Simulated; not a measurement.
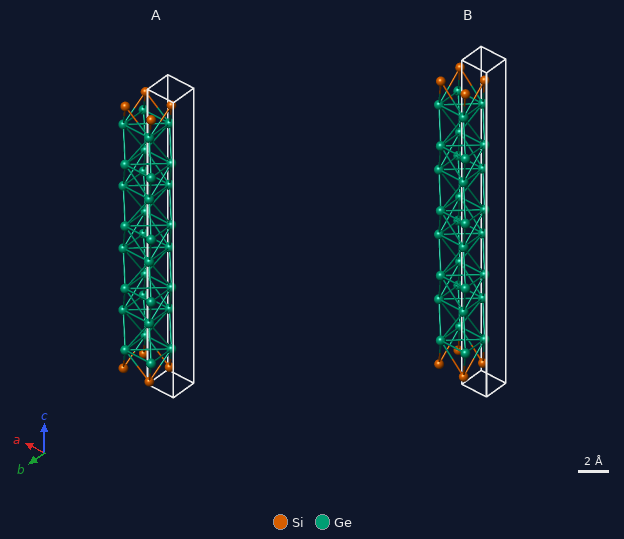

Two geometries of solid SiGe$_{4}$ (a generated structure, set up in P-3m1) (coarse preliminary run), drawn at one scale. One is the start of a relaxation, the other its converged end. Style: ball-and-stick. Shown: the cell of the calculation, repeated 2 × 2 × 1 with one cell outlined, from a free direction.

The calculation used an electronic-structure code, DFT PBE, scalar-relativistic, plane waves, PAW. (plane-wave cutoff 420 eV; k-point mesh 6 × 6 × 1; occupations gaussian; smearing width 0.1 eV; no spin polarisation; cell and atoms relaxed; force threshold 0.04 eV/Å; at most 70 steps)

Q: Which of the two is the end point?

A: Structure A is the relaxed one. The energy falls by 0.667 eV per cell of the calculation in 4 accepted moves (7 points after the start). The largest force component goes from 0.43 to 0.029 eV/Å. The pressure goes from −0.08 to −0.08 GPa. The line search rejected the trial steps at points 3, 5 of the run, counted from 0. At 1 point the geometry stayed and the basis and grid were re-selected for the new cell (energy shift of 2.4 meV per cell of the calculation at most each time). The largest moves relative to the cell, 0.36 Å, are those of Ge atoms. Largest moves by element: Ge 0.36 Å, Si 0.21 Å. The volume changes by +1.4 %, with a = b 3.003 → 3.169 Å (+5.5 %), c 23.652 → 21.529 Å (−9.0 %). Near-neighbour distances that change, for instance: Si–Si 2.932 → 2.523 Å, Ge–Si 2.932 → 2.712 Å, Ge–Ge 3.003 → 3.169 Å, Ge–Ge 2.932 → 2.890 Å. Bond angles that change, for instance: Ge–Ge–Ge 107.5° → 101.7°, Ge–Ge–Ge 107.5° → 102.5°, Ge–Ge–Ge 61.6° → 66.0°. The space group stays P-3m1 (No. 164). The run took 58 s on 1 thread of Intel(R) Xeon(R) Processor @ 2.70GHz, on a shared host, peak memory 0.51 GiB.
